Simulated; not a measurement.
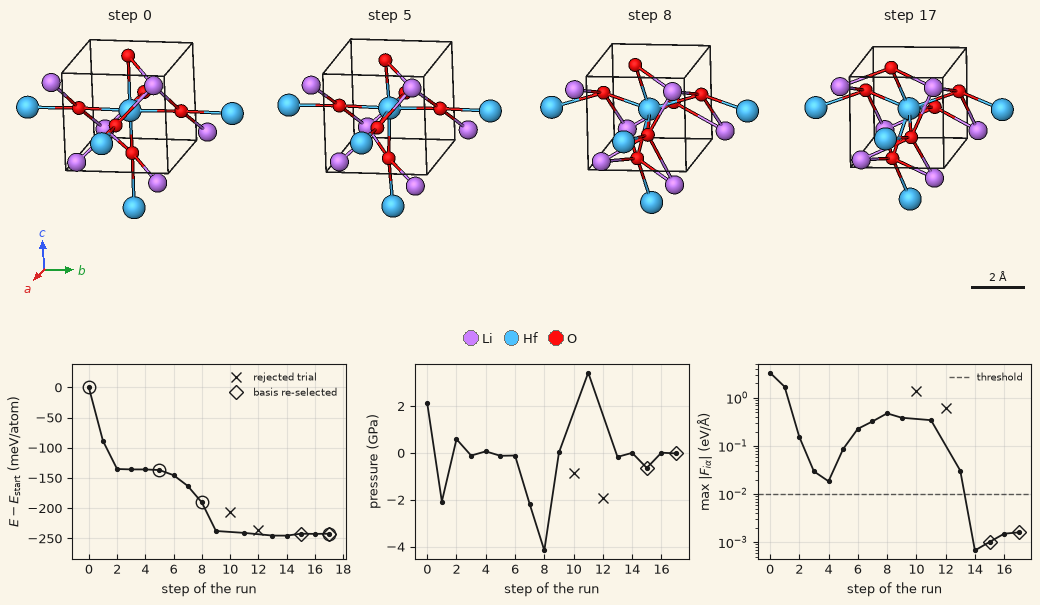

Frames of a relaxation of crystalline Li₂HfO₃ (built on the Mg2SiNi3-166 type type), marked on the history of the run. The picture is a ball-and-stick view of the cell of the calculation, seen slightly off an axis.

Case: shaken.

All numbers below come from DFT, PBEsol, plane waves, PAW.

Input file:
```yaml
crystal:
  lattice:
    - [2.7814012402, 1.5392381277, 2.6918926647]
    - [-2.8194226463, 1.6308471916, 2.6762998125]
    - [0.0603250735, -3.1766013517, 2.6880413898]
  atoms:
    - { symbol: Li, position: [0.1734662272, 0.160562315, 0.1479815776] }
    - { symbol: Li, position: [0.847056996, 0.8491900631, 0.8453319583] }
    - { symbol: Hf, position: [0.5275874878, 0.5150713268, 0.4715940818] }
    - { symbol: O, position: [0.5140834005, 0.5157701342, 0.0291895716] }
    - { symbol: O, position: [0.5031512492, 0.0090091428, 0.4711832509] }
    - { symbol: O, position: [-0.0108672596, 0.503443006, 0.4751787906] }
kpoints:
  mp_grid: { grid: [4, 4, 4] }
hamiltonian:
  xc: pbesol
scf:
  occupations: { method: fermi_dirac, width: 0.05 }
relax:
  f_tol: 0.01
  cell: {}
  max_steps: 120
```

Command:
```bash
dft run input.yaml --threads 2 --pin off --max-ram 2211MiB --backend cpu --events-out ev --progress --plain --runs-dir out
```

What happens along the run?

Answer. O5 moves most relative to the cell: 0.78 Å along [−1 0 1]. By element the largest moves are O 0.78 Å, Li 0.10 Å, Hf 0.10 Å. The drawn cell changes as follows: a 4.166 → 3.907 Å (−6.2 %), b 4.216 → 3.906 Å (−7.3 %), c 4.162 → 3.907 Å (−6.1 %), α 84.0° → 80.1°, β 81.7° → 80.1°, γ 83.9° → 80.1°; the volume changes by −20.0 %. Among the contacts that change: Li2–O4 3.117 → 2.109 Å, Li1–O6 3.078 → 2.109 Å, Li1–O4 3.065 → 2.110 Å, Li1–O5 3.049 → 2.109 Å. New near contacts form: Li1–O4 (3.06 → 2.11 Å), Li1–O5 (3.05 → 2.11 Å), Li1–O6 (3.08 → 2.11 Å), Li2–O4 (3.12 → 2.11 Å). Among the angles between lasting bonds that change: Hf3–O6–Hf3 177.3° → 138.4°, O4–Hf3–O4 176.9° → 138.4°, Li1–O5–Li2 177.3° → 140.4°. The space group (tolerance 0.01 Å) goes from P1 (No. 1) to R32 (No. 155). After 13 accepted moves (17 points after the start) the energy has fallen by 242 meV per atom. Largest force component: 3.4 eV/Å at the start, 0.0016 eV/Å at the end. Pressure: 2.13 GPa at the start and −0.02 GPa at the end. The line search rejected the trial steps at points 10, 12 of the run, counted from 0. At 2 points the geometry stayed and the basis and grid were re-selected for the new cell (energy shift of 3.2 meV per atom at most each time). Energy changes below include the shifts from bases selected anew. From step 0 to 5: O4 moves most (0.22 Å), volume −1.6 %, energy −137 meV per atom. From step 5 to 8: O5 moves most (0.57 Å), volume −9.1 %, energy −53.6 meV per atom. From step 8 to 17: Li2 moves most (0.22 Å), volume −10.6 %, energy −51.8 meV per atom.

```json
{"step": "0", "E − E(0), meV/atom": "0.00", "largest force component, eV/Å": "3.3558", "pressure, GPa": "2.13", "volume, Å³/atom": "11.933", "note": ""}
{"step": "1", "E − E(0), meV/atom": "-88.45", "largest force component, eV/Å": "1.7086", "pressure, GPa": "-2.07", "volume, Å³/atom": "12.091", "note": ""}
{"step": "2", "E − E(0), meV/atom": "-135.03", "largest force component, eV/Å": "0.1562", "pressure, GPa": "0.59", "volume, Å³/atom": "11.691", "note": ""}
{"step": "3", "E − E(0), meV/atom": "-135.67", "largest force component, eV/Å": "0.0298", "pressure, GPa": "-0.11", "volume, Å³/atom": "11.779", "note": ""}
{"step": "4", "E − E(0), meV/atom": "-135.75", "largest force component, eV/Å": "0.0185", "pressure, GPa": "0.07", "volume, Å³/atom": "11.767", "note": ""}
{"step": "5", "E − E(0), meV/atom": "-136.74", "largest force component, eV/Å": "0.0869", "pressure, GPa": "-0.12", "volume, Å³/atom": "11.743", "note": ""}
{"step": "6", "E − E(0), meV/atom": "-145.27", "largest force component, eV/Å": "0.2279", "pressure, GPa": "-0.11", "volume, Å³/atom": "11.510", "note": ""}
{"step": "7", "E − E(0), meV/atom": "-163.02", "largest force component, eV/Å": "0.3248", "pressure, GPa": "-2.18", "volume, Å³/atom": "11.186", "note": ""}
{"step": "8", "E − E(0), meV/atom": "-190.35", "largest force component, eV/Å": "0.4782", "pressure, GPa": "-4.16", "volume, Å³/atom": "10.670", "note": ""}
{"step": "9", "E − E(0), meV/atom": "-237.63", "largest force component, eV/Å": "0.3878", "pressure, GPa": "0.02", "volume, Å³/atom": "9.677", "note": ""}
{"step": "10", "E − E(0), meV/atom": "-205.99", "largest force component, eV/Å": "1.4096", "pressure, GPa": "-0.83", "volume, Å³/atom": "9.323", "note": "rejected"}
{"step": "11", "E − E(0), meV/atom": "-240.81", "largest force component, eV/Å": "0.3453", "pressure, GPa": "3.43", "volume, Å³/atom": "9.473", "note": ""}
{"step": "12", "E − E(0), meV/atom": "-235.21", "largest force component, eV/Å": "0.6246", "pressure, GPa": "-1.93", "volume, Å³/atom": "9.551", "note": "rejected"}
{"step": "13", "E − E(0), meV/atom": "-245.24", "largest force component, eV/Å": "0.0309", "pressure, GPa": "-0.17", "volume, Å³/atom": "9.599", "note": ""}
{"step": "14", "E − E(0), meV/atom": "-245.32", "largest force component, eV/Å": "0.0007", "pressure, GPa": "0.01", "volume, Å³/atom": "9.588", "note": ""}
{"step": "15", "E − E(0), meV/atom": "-242.15", "largest force component, eV/Å": "0.0010", "pressure, GPa": "-0.64", "volume, Å³/atom": "9.588", "note": "same geometry, new basis"}
{"step": "16", "E − E(0), meV/atom": "-242.46", "largest force component, eV/Å": "0.0015", "pressure, GPa": "0.02", "volume, Å³/atom": "9.541", "note": ""}
{"step": "17", "E − E(0), meV/atom": "-242.19", "largest force component, eV/Å": "0.0016", "pressure, GPa": "-0.02", "volume, Å³/atom": "9.541", "note": "same geometry, new basis"}
```

Timing: the PBEsol relaxation behind this (6 atoms in its input) took 2.2 min of wall time on 2 threads of Intel Xeon at 2.5 GHz (Skylake/Cascade Lake), with a peak memory of 0.46 GiB. The host was shared, and the program was a development build.
